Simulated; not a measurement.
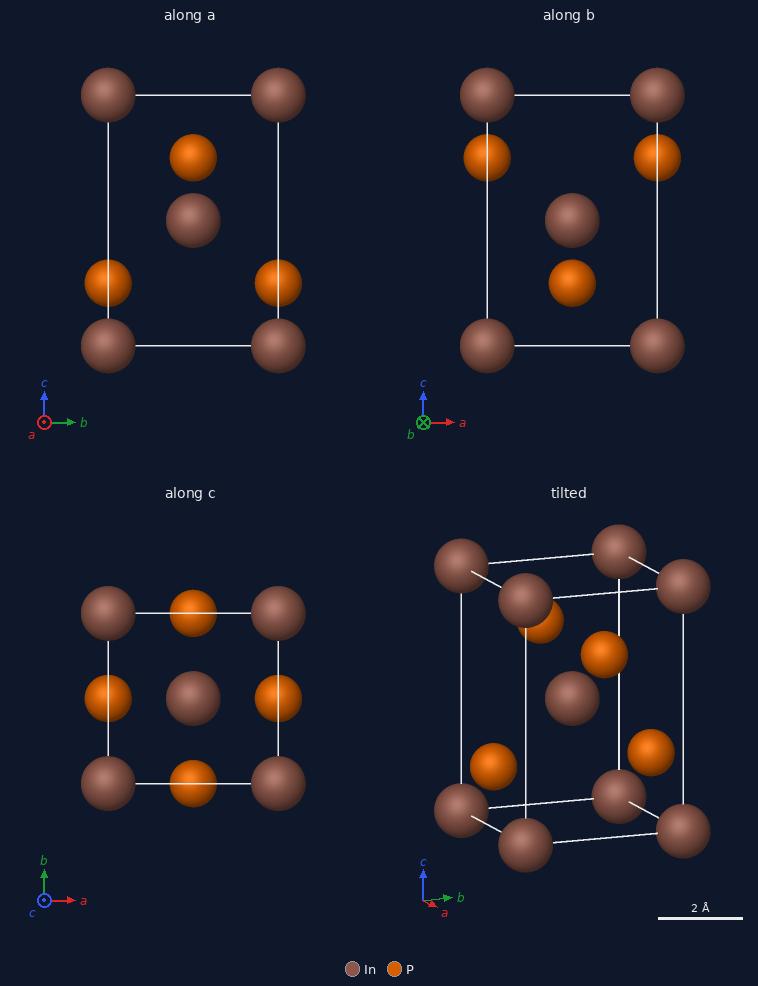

This spheres-only model is shown along the a axis, along the b axis, along the c axis and slightly off an axis. The parallelepiped is the conventional unit cell.

Lattice parameters: a = 4.094 Å, b = 4.094 Å, c = 6.032 Å, α = 90.00°, β = 90.00°, γ = 90.00°. Put a along x and b in the xy plane.

Question: Reconstruct the structure as a POSCAR file.

Answer:
```
In P
1.0
     4.094    0.000    0.000
     0.000    4.094    0.000
     0.000    0.000    6.032
In P
2 2
Direct
  0.0000 0.0000 0.0000
  0.5000 0.5000 0.5000
  0.5000 0.0000 0.2500
  0.0000 0.5000 0.7500
```

The cell started as a structure type filled with these elements by a generator (whether the compound takes this form wasn't checked). The cell was then strained or its atoms displaced on purpose. An electronic-structure calculation with the program was run on it.

Cost: the run behind this (2 atoms in its input) took 18 s (wall time) on one NVIDIA H100 GPU, with 2 threads of AMD EPYC 7R13 (Zen 3). The host was shared with other jobs. The program was a development build.
